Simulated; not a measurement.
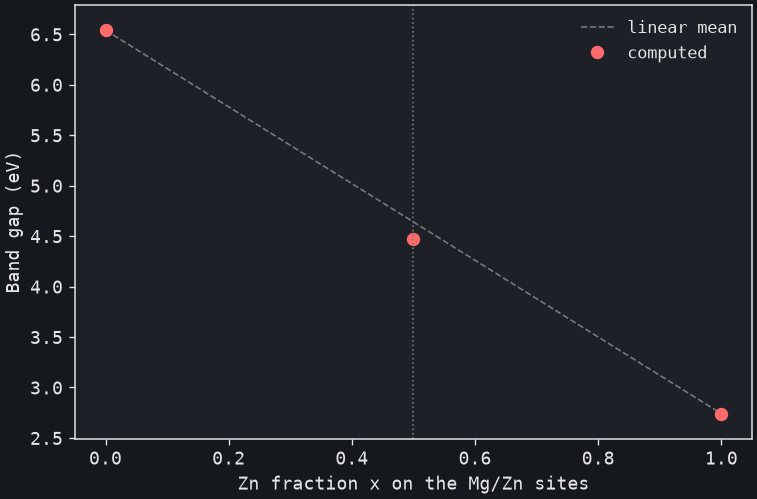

Band gap against composition for ordered alloys between MgO (x = 0) and ZnO (x = 1) on the rocksalt lattice, each cell relaxed with r2SCAN. Gaps are the smallest over the k points computed, and direct or indirect in the zone of each ordered cell. HSE06, built-in PAW set, no spin polarisation, no spin-orbit coupling.

| cell | x | atoms | space group | volume (Å³/atom) | gap (eV) | kind |
| --- | --- | --- | --- | --- | --- | --- |
| MgO | 0.00 | 2 | Fm-3m | 9.29 | 6.54 | direct |
| MgZnO$_{2}$ | 0.50 | 4 | R-3m ([111] layers) | 9.50 | 4.47 | indirect |
| ZnO | 1.00 | 2 | Fm-3m | 9.72 | 2.74 | indirect |

Estimate the gap of MgZnO$_{2}$ (x = 0.50, 4 atoms, space group P4/mmm, [001] layers).

Answer. The linear mean of the end compounds is 4.64 eV; the mean bowing of the other cells, 0.7 eV, turns it into 4.47 eV. The run gives 3.50 eV (indirect), 1.14 eV under the mean: a bowing parameter b = (mean − gap)/[x(1 − x)] of 4.6 eV.

The end compounds differ in kind (MgO direct, ZnO indirect), so a band edge changes place along the series and b mixes that crossover with true bowing. The end compounds differ by 1.5 % in lattice parameter (cube root of the volume). Small ordered cells aren't random alloys; their gaps depend on the ordering. The k mesh is thin for exact exchange. The PAW data sets were made with another functional. MgZnO$_{2}$: the cell was built by a generator and needn't be a form met in nature. The usual form of ZnO is wurtzite.

Timing: 4 timed runs behind this (HSE06 single point; inputs of 2 to 4 atoms) needed 7.9 s to 4.9 min of wall time each, on 2 to 4 threads of various Arm Neoverse and Intel Xeon processors (where recorded). Some hosts were shared with other jobs. The program was a development build.
